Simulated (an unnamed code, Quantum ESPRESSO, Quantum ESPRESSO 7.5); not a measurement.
**Ballistic transmission: Si chain with one Cl atom in line**

Aim: the zero-bias transmission with pwcond for this junction: Si chain with one Cl atom in line.

Main program and level: Quantum ESPRESSO 7.5; plane-wave DFT, PBE, GBRV ultrasoft pseudopotentials (cross-check by the unnamed code with PAW datasets).

### Step 1. The starting structure

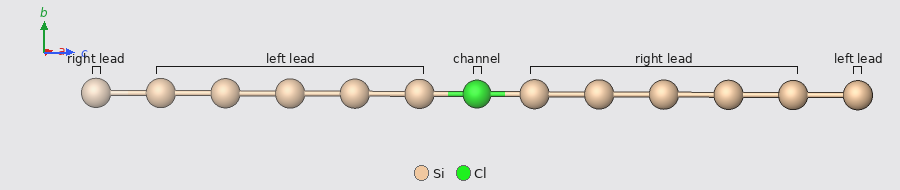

The cell as given, from the side, with the c axis across the page (silicon light orange, chlorine green). Some periodic images of atoms are drawn too.

The cell holds 11 atoms: 10 Si and 1 Cl. Its edges and angles: a = 7.500 Å, b = 7.500 Å, c = 23.713 Å, α = 90.0°, β = 90.0°, γ = 90.0°. Regions: left lead, 5 atoms (5 Si); channel, 1 atom (1 Cl); right lead, 5 atoms (5 Si). Vacuum lies along a and b. The structure is stacked along c, and the current runs across the ab planes.

This run has no spin polarisation although its electron count is odd. A spin-polarised state was not tried and may lie lower.

### Step 2. SCF with pw.x

One periodic cell holds a stretch of lead, the junction and more lead; the atoms stay as built.

scf.in

```
&control
  prefix = 'scf'
  outdir = './out'
  pseudo_dir = './pseudo'
  calculation = 'scf'
  tprnfor = .true.
/
&system
  ibrav = 0
  nat = 11
  ntyp = 2
  ecutwfc = 34
  ecutrho = 170
  occupations = 'smearing'
  smearing = 'mv'
  degauss = 0.01
/
&electrons
  conv_thr = 1e-07
  mixing_beta = 0.25
  electron_maxstep = 120
  mixing_mode = 'local-TF'
/
ATOMIC_SPECIES
  Si  28.0850  si_pbe_v1.uspp.F.UPF
  Cl  35.4500  cl_pbe_v1.4.uspp.F.UPF
CELL_PARAMETERS angstrom
  7.50000000000000 0.00000000000000 0.00000000000000
  0.00000000000000 7.50000000000000 0.00000000000000
  0.00000000000000 0.00000000000000 23.71320000000000
ATOMIC_POSITIONS crystal
  Si  0.500000000000 0.500000000000 0.000000000000
  Si  0.500000000000 0.500000000000 0.092775331883
  Si  0.500000000000 0.500000000000 0.185550663765
  Si  0.500000000000 0.500000000000 0.278325995648
  Si  0.500000000000 0.500000000000 0.371101327531
  Cl  0.500000000000 0.500000000000 0.453612334059
  Si  0.500000000000 0.500000000000 0.536123340587
  Si  0.500000000000 0.500000000000 0.628898672469
  Si  0.500000000000 0.500000000000 0.721674004352
  Si  0.500000000000 0.500000000000 0.814449336235
  Si  0.500000000000 0.500000000000 0.907224668117
K_POINTS automatic
  1 1 3 0 0 0
```

Started as:

```sh
$ OMP_NUM_THREADS=1 mpirun -n 2 pw.x -nk 1 -in scf.in > scf.out
```

Log:

```text
Program PWSCF v.7.5 starts
[citation notice left out]

     Parallel version (MPI & OpenMP), running on       2 processor cores
     Number of MPI processes:                 2
     Threads/MPI process:                     1

     MPI processes distributed on     1 nodes
[...]
Current dimensions of program PWSCF are:
     Max number of different atomic species (ntypx) = 10
     Max number of k-points (npk) =  40000
     Max angular momentum in pseudopotentials (lmaxx) =  4
     Message from routine setup:
     using ibrav=0 with symmetry is DISCOURAGED, use correct ibrav instead

     R & G space division:  proc/nbgrp/npool/nimage =       2
     Subspace diagonalization in iterative solution of the eigenvalue problem:
     a serial algorithm will be used

     Parallelization info
     --------------------
     sticks:   dense  smooth     PW     G-vecs:    dense   smooth      PW
     Min        1354    1088    276               168366   120516   15442
     Max        1355    1089    277               168383   120523   15449
     Sum        2709    2177    553               336749   241039   30891

     Using Slab Decomposition

     bravais-lattice index     =            0
     lattice parameter (alat)  =      14.1729  a.u.
     unit-cell volume          =    9001.3841 (a.u.)^3
     number of atoms/cell      =           11
     number of atomic types    =            2
     number of electrons       =        47.00
     number of Kohn-Sham states=           29
     kinetic-energy cutoff     =      34.0000  Ry
     charge density cutoff     =     170.0000  Ry
     scf convergence threshold =      1.0E-07
     mixing beta               =       0.2500
     number of iterations used =            8  local-TF  mixing
     Exchange-correlation=  SLA  PW   PBX  PBC
                           (   1   4   3   4   0   0   0)

     celldm(1)=  14.172946  celldm(2)=   0.000000  celldm(3)=   0.000000
     celldm(4)=   0.000000  celldm(5)=   0.000000  celldm(6)=   0.000000

     crystal axes: (cart. coord. in units of alat)
               a(1) = (   1.000000   0.000000   0.000000 )
               a(2) = (   0.000000   1.000000   0.000000 )
               a(3) = (   0.000000   0.000000   3.161760 )

     reciprocal axes: (cart. coord. in units 2 pi/alat)
               b(1) = (  1.000000  0.000000  0.000000 )
               b(2) = (  0.000000  1.000000  0.000000 )
               b(3) = (  0.000000  0.000000  0.316280 )

     PseudoPot. # 1 for Si read from file:
     ./pseudo/si_pbe_v1.uspp.F.UPF
     Pseudo is Ultrasoft + core correction, Zval =  4.0
     Generated by new atomic code, or converted to UPF format
     Using radial grid of  899 points,  6 beta functions with:
                l(1) =   0
                l(2) =   0
                l(3) =   1
                l(4) =   1
                l(5) =   2
                l(6) =   2
     Q(r) pseudized with  8 coefficients,  rinner =    0.900   0.900   0.900
                                                       0.900   0.900

     PseudoPot. # 2 for Cl read from file:
     ./pseudo/cl_pbe_v1.4.uspp.F.UPF
     Pseudo is Ultrasoft + core correction, Zval =  7.0
     Generated by new atomic code, or converted to UPF format
     Using radial grid of  909 points,  6 beta functions with:
                l(1) =   0
                l(2) =   0
                l(3) =   1
                l(4) =   1
                l(5) =   2
                l(6) =   2
     Q(r) pseudized with  8 coefficients,  rinner =    1.300   1.300   1.300
                                                       1.300   1.300

     atomic species   valence    mass     pseudopotential
     Si                4.00    28.08500     Si( 1.00)
     Cl                7.00    35.45000     Cl( 1.00)

      8 Sym. Ops. (no inversion) found

   Cartesian axes

     site n.     atom                  positions (alat units)
         1        Si     tau(   1) = (   0.5000000   0.5000000   0.0000000  )
         2        Si     tau(   2) = (   0.5000000   0.5000000   0.2933333  )
         3        Si     tau(   3) = (   0.5000000   0.5000000   0.5866667  )
         4        Si     tau(   4) = (   0.5000000   0.5000000   0.8800000  )
         5        Si     tau(   5) = (   0.5000000   0.5000000   1.1733333  )
         6        Cl     tau(   6) = (   0.5000000   0.5000000   1.4342133  )
         7        Si     tau(   7) = (   0.5000000   0.5000000   1.6950933  )
         8        Si     tau(   8) = (   0.5000000   0.5000000   1.9884267  )
         9        Si     tau(   9) = (   0.5000000   0.5000000   2.2817600  )
        10        Si     tau(  10) = (   0.5000000   0.5000000   2.5750933  )
        11        Si     tau(  11) = (   0.5000000   0.5000000   2.8684267  )

     number of k points=     2  Marzari-Vanderbilt smearing, width (Ry)=  0.0100
                       cart. coord. in units 2pi/alat
        k(    1) = (   0.0000000   0.0000000   0.0000000), wk =   0.6666667
        k(    2) = (   0.0000000   0.0000000   0.1054265), wk =   1.3333333

     Dense  grid:   336749 G-vectors     FFT dimensions: (  60,  60, 192)

     Smooth grid:   241039 G-vectors     FFT dimensions: (  54,  54, 180)

     Estimated max dynamical RAM per process >     717.29 MB

     Estimated total dynamical RAM >       1.40 GB

     Initial potential from superposition of free atoms

     starting charge      46.9933, renormalised to      47.0000

     negative rho (up, down):  1.455E-02 0.000E+00
     Starting wfcs are   44 randomized atomic wfcs

     total cpu time spent up to now is        2.4 secs

     per-process dynamical memory:   157.4 Mb

     Self-consistent Calculation

     iteration #  1     ecut=    34.00 Ry     beta= 0.25
     Davidson diagonalization with overlap
     ethr =  1.00E-02,  avg # of iterations =  2.0

     negative rho (up, down):  1.455E-02 0.000E+00

     total cpu time spent up to now is        7.3 secs

     total energy              =    -127.72635483 Ry
     estimated scf accuracy    <       0.79760275 Ry

     iteration #  2     ecut=    34.00 Ry     beta= 0.25
[...]
negative rho (up, down):  1.457E-02 0.000E+00

[...]
total energy              =    -127.59650687 Ry
     estimated scf accuracy    <       0.52301527 Ry

     iteration #  3     ecut=    34.00 Ry     beta= 0.25
[...]
negative rho (up, down):  1.471E-02 0.000E+00

[...]
total energy              =    -127.64931464 Ry
     estimated scf accuracy    <       0.05206448 Ry

     iteration #  4     ecut=    34.00 Ry     beta= 0.25
[...]
negative rho (up, down):  1.484E-02 0.000E+00

[...]
total energy              =    -127.64911061 Ry
     estimated scf accuracy    <       0.03606006 Ry

     iteration #  5     ecut=    34.00 Ry     beta= 0.25
[...]
negative rho (up, down):  1.503E-02 0.000E+00

[...]
total energy              =    -127.64007289 Ry
     estimated scf accuracy    <       0.02612084 Ry

     iteration #  6     ecut=    34.00 Ry     beta= 0.25
[...]
negative rho (up, down):  1.504E-02 0.000E+00

[...]
total energy              =    -127.64247325 Ry
     estimated scf accuracy    <       0.01061373 Ry

     iteration #  7     ecut=    34.00 Ry     beta= 0.25
[...]
negative rho (up, down):  1.571E-02 0.000E+00

[...]
total energy              =    -127.64246517 Ry
     estimated scf accuracy    <       0.00616241 Ry

     iteration #  8     ecut=    34.00 Ry     beta= 0.25
[...]
negative rho (up, down):  1.506E-02 0.000E+00

[...]
total energy              =    -127.64330956 Ry
     estimated scf accuracy    <       0.00160746 Ry

     iteration #  9     ecut=    34.00 Ry     beta= 0.25
[...]
negative rho (up, down):  1.501E-02 0.000E+00

[...]
total energy              =    -127.64348340 Ry
     estimated scf accuracy    <       0.00122825 Ry

     iteration # 10     ecut=    34.00 Ry     beta= 0.25
[...]
negative rho (up, down):  1.524E-02 0.000E+00

[...]
total energy              =    -127.64346955 Ry
     estimated scf accuracy    <       0.00076877 Ry

     iteration # 11     ecut=    34.00 Ry     beta= 0.25
[...]
negative rho (up, down):  1.493E-02 0.000E+00

[...]
total energy              =    -127.64351370 Ry
     estimated scf accuracy    <       0.00019350 Ry

     iteration # 12     ecut=    34.00 Ry     beta= 0.25
[...]
negative rho (up, down):  1.509E-02 0.000E+00

[...]
total energy              =    -127.64355793 Ry
     estimated scf accuracy    <       0.00002242 Ry

     iteration # 13     ecut=    34.00 Ry     beta= 0.25
[...]
negative rho (up, down):  1.506E-02 0.000E+00

[...]
total energy              =    -127.64355865 Ry
     estimated scf accuracy    <       0.00002639 Ry

     iteration # 14     ecut=    34.00 Ry     beta= 0.25
[...]
negative rho (up, down):  1.497E-02 0.000E+00

[...]
total energy              =    -127.64356367 Ry
     estimated scf accuracy    <       0.00000213 Ry

     iteration # 15     ecut=    34.00 Ry     beta= 0.25
[...]
negative rho (up, down):  1.497E-02 0.000E+00

[...]
total energy              =    -127.64356352 Ry
     estimated scf accuracy    <       0.00000308 Ry

     iteration # 16     ecut=    34.00 Ry     beta= 0.25
[...]
negative rho (up, down):  1.492E-02 0.000E+00

[...]
total energy              =    -127.64356425 Ry
     estimated scf accuracy    <       0.00000063 Ry

     iteration # 17     ecut=    34.00 Ry     beta= 0.25
[...]
negative rho (up, down):  1.492E-02 0.000E+00

[...]
total energy              =    -127.64356437 Ry
     estimated scf accuracy    <       0.00000029 Ry

     iteration # 18     ecut=    34.00 Ry     beta= 0.25
[...]
negative rho (up, down):  1.491E-02 0.000E+00

[...]
total energy              =    -127.64356437 Ry
     estimated scf accuracy    <       0.00000054 Ry

     iteration # 19     ecut=    34.00 Ry     beta= 0.25
[...]
negative rho (up, down):  1.489E-02 0.000E+00

[...]
total energy              =    -127.64356452 Ry
     estimated scf accuracy    <       0.00000028 Ry

     iteration # 20     ecut=    34.00 Ry     beta= 0.25
[...]
negative rho (up, down):  1.489E-02 0.000E+00

[...]
End of self-consistent calculation

          k = 0.0000 0.0000 0.0000 ( 30091 PWs)   bands (ev):

   -22.3053 -14.2771 -12.4215 -12.1334 -11.8246 -11.1240 -10.7258  -9.6677
    -9.4029  -9.4029  -9.1363  -7.8372  -7.1669  -4.4123  -4.3571  -4.3571
    -4.2238  -4.2238  -3.8163  -3.7878  -3.7878  -3.6239  -3.6239  -2.7399
    -2.7399  -2.5093  -2.5093  -1.8590  -1.4012

          k = 0.0000 0.0000 0.1054 ( 30147 PWs)   bands (ev):

   -22.3053 -14.2771 -12.4123 -12.1730 -11.7454 -11.2691 -10.5287  -9.9098
    -9.4029  -9.4029  -8.8759  -8.0793  -7.0041  -4.6703  -4.3743  -4.3743
    -4.1625  -4.1625  -3.9385  -3.9385  -3.4090  -3.4090  -3.3310  -3.0371
    -3.0371  -2.5196  -2.1719  -2.1719  -1.5832

     the Fermi energy is    -3.0471 ev

!    total energy              =    -127.64356453 Ry
     estimated scf accuracy    <       0.00000002 Ry
     smearing contrib. (-TS)   =      -0.00296712 Ry
     internal energy E=F+TS    =    -127.64059741 Ry

     The total energy is F=E-TS. E is the sum of the following terms:
     one-electron contribution =    -133.09017218 Ry
     hartree contribution      =      72.15776827 Ry
     xc contribution           =     -50.90574575 Ry
     ewald contribution        =     -15.80244774 Ry

     convergence has been achieved in  20 iterations

     negative rho (up, down):  1.489E-02 0.000E+00

     Forces acting on atoms (cartesian axes, Ry/au):

     atom    1 type  1   force =     0.00000000    0.00000000    0.00410039
     atom    2 type  1   force =     0.00000000    0.00000000   -0.00853430
     atom    3 type  1   force =     0.00000000    0.00000000   -0.01523984
     atom    4 type  1   force =     0.00000000    0.00000000    0.00355974
     atom    5 type  1   force =     0.00000000    0.00000000   -0.19304726
     atom    6 type  2   force =     0.00000000    0.00000000   -0.00003899
     atom    7 type  1   force =     0.00000000    0.00000000    0.19307649
     atom    8 type  1   force =     0.00000000    0.00000000   -0.00356170
     atom    9 type  1   force =     0.00000000    0.00000000    0.01523406
     atom   10 type  1   force =     0.00000000    0.00000000    0.00853634
     atom   11 type  1   force =     0.00000000    0.00000000   -0.00408492

     Total force =     0.274253     Total SCF correction =     0.000132

[...]
=------------------------------------------------------------------------------=
   JOB DONE.
=------------------------------------------------------------------------------=
```

Elapsed: 93 s, on 2 MPI ranks of Arm Neoverse V2, shared host; peak memory 1.4 GiB; 3.1 min of CPU time.

Read from the output:

| Quantity | Value |
| --- | --- |
| free energy | -1736.6792 eV |
| Fermi energy | -3.047 eV |

The program's own clock; routines nest. Time by routine:

```
   routine  wall time (s)  calls
     PWSCF          92.49      1
 electrons          88.33      1
   c_bands          29.18     20
   cegterg          27.25     40
  sum_band           24.6     20
     h_psi          21.77    123
      newd          19.02     21
      fftw          17.84   6622
  vloc_psi          15.83    123
   mix_rho          14.19     20
      ffts           8.71   2274
    calbec            4.4    171
     s_psi           2.96    123
add_vuspsi           2.96    123
```

The run needed 20 iterations to bring the estimated error under 1e-07 Ry; the largest force on any atom, held or free, is 4.96 eV/Å.

[end of part 1 of 4]

[Logs are printed without paths, hosts, clocks, repeated set-up lines and the standing remarks that a program may print on its own settings, such as how far it seeks lower states.]

[Hosts, paths, dates, database ids (printed as entryN), source tags and the programs' standing remarks are cut or masked in the printed files.]

[Maps of the electrostatic potential energy from the unnamed code leave out the sawtooth potential of an applied field or a dipole correction, so their vacuum need not be flat; planar profiles and work functions include it.]
